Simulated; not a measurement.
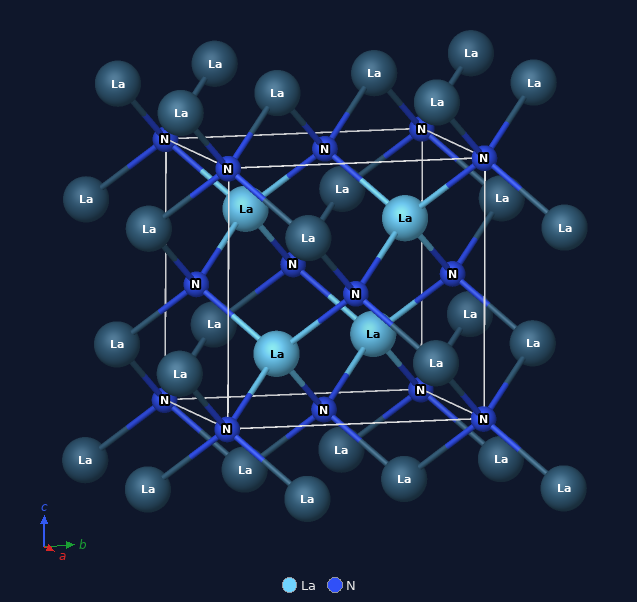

We look at a ball-and-stick model of the crystal slightly off an axis. The parallelepiped is the drawn cell (a repeat of the simulation cell). Periodic images bonded to atoms of the box are shown as well, in fainter colours.

LaN, a = 5.587 Å, b = 5.587 Å, c = 5.587 Å, α = 89.17°, β = 89.17°, γ = 89.17°. Strictly the space group is R3m (No. 160, within 0.01 Å). It is a distorted form of a face-centred cubic structure, space group F-43m (No. 216) within 0.25 Å: zinc blende (sphalerite type). The initial geometry was a structure type filled with these elements by a generator (whether the compound takes this form wasn't checked). The cell was then strained or its atoms displaced on purpose. It went into a calculation with the program.

This one geometry was computed with an electronic-structure code (DFT, plane waves, PAW) at three levels of theory: PBE, HSE06 and r2SCAN. It was relaxed with r2SCAN and then strained.

Q: How does the band gap change with the level of theory?

A: PBE: a gap of 1.17 eV, indirect; r2SCAN: a gap of 1.51 eV, indirect; HSE06: a gap of 2.18 eV, indirect.

Q: Collect the results in a table.

A:
| level | cutoff (eV) | k-mesh of the run's cell | gap (eV) | pressure (GPa) |
| --- | --- | --- | --- | --- |
| PBE | 420 | 8×8×8 | 1.17 | 1.3 |
| HSE06 | 420 | 6×6×6 | 2.18 | 0.3 |
| r2SCAN | 500 | 8×8×8 | 1.51 | 0.9 |

Gaps are taken on the k-mesh, the band path or extra points of each run.

Wall time of the runs with 2 atoms in the input: PBE single point, 1.6 s; r2SCAN single point, 3.9 s; HSE06 single point, 52 s. They ran on 4 threads of Arm Neoverse V1. Launch command: `dft run input.yaml --threads 4 --pin off --max-ram 3686MiB --backend cpu --events-out ev --progress --plain --runs-dir out`. Each time covers all that its run computed. The hosts were shared, so the times are rough. The program was a development build.
